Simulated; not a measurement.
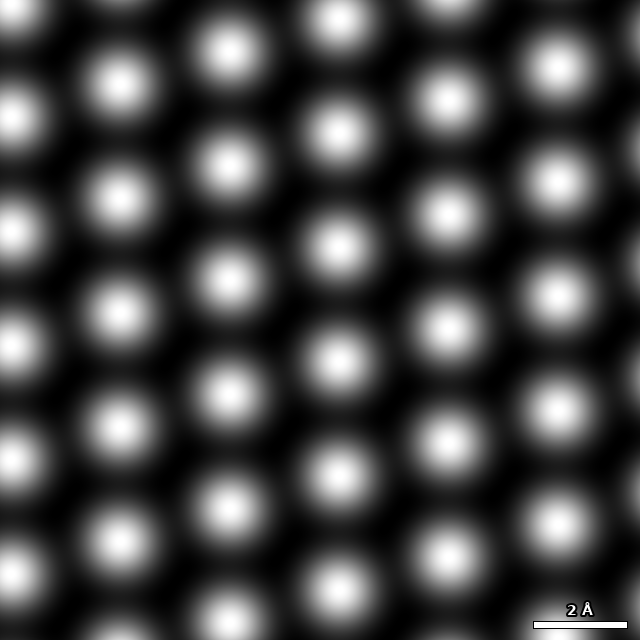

Z-contrast image of W. The image is simulated as a sum over atoms of Z^1.8, blurred by a 1.30 Å probe (no channelling). The probe carries 25 % of its weight in a tail 2.5 times as wide.

### What two-dimensional lattice does the image show, and how large is its cell?

The pattern repeats on a centred rectangular net of 3.0 × 4.0 Å.

### Which plane group does this projection have?

c2mm: perpendicular mirror lines on a centred net, with further twofold points between them.

### How many columns does the smallest repeating cell hold, and how many levels of brightness?

1 column in the primitive cell of 6.0 Å², all of one brightness.

The crystal is W (R-3m, No. 166) seen along [211]. Structure: the geometry relaxed with DFT r2SCAN, scalar-relativistic, plane waves, PAW; the starting structure was generated, so it need not be a known form of this composition.

Time and hardware: the r2SCAN cell relaxation behind this took 2.9 min of wall time on one thread (processor not recorded). The program was a development build.
